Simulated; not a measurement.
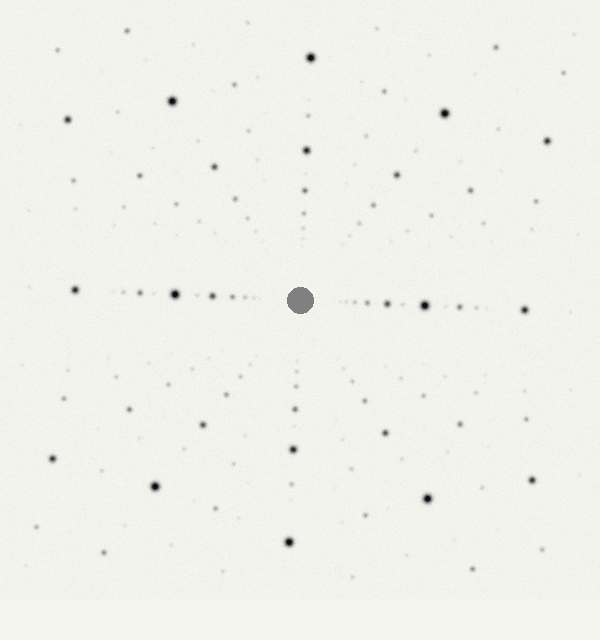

Simulated back-reflection Laue pattern (white X-rays, 0.45 to 2.2 Å, flat plate covering ±45° about the beam, kinematic intensities, seen from the source).

What symmetry does the pattern show?

2mm: a twofold axis with two mirror lines.

The crystal is Ta, space group Pm-3m (No. 221), a = 2.742 Å. Structure: the geometry relaxed with DFT, PBE, plane waves (420 eV) with PAW, scalar-relativistic; the starting structure was generated, so it need not be a known form of this composition.

Which direction points towards the source?

[110] or one equivalent to it by a rotation of the Laue group. In Laue class m-3m no other family of directions with a member of indices 0 and ±1 has this symmetry.

Run time: the PBE relaxation behind this took 9.2 s of wall time on one thread of Intel Xeon Platinum 8259CL (Skylake/Cascade Lake). The host was shared with other jobs. The program was a development build.
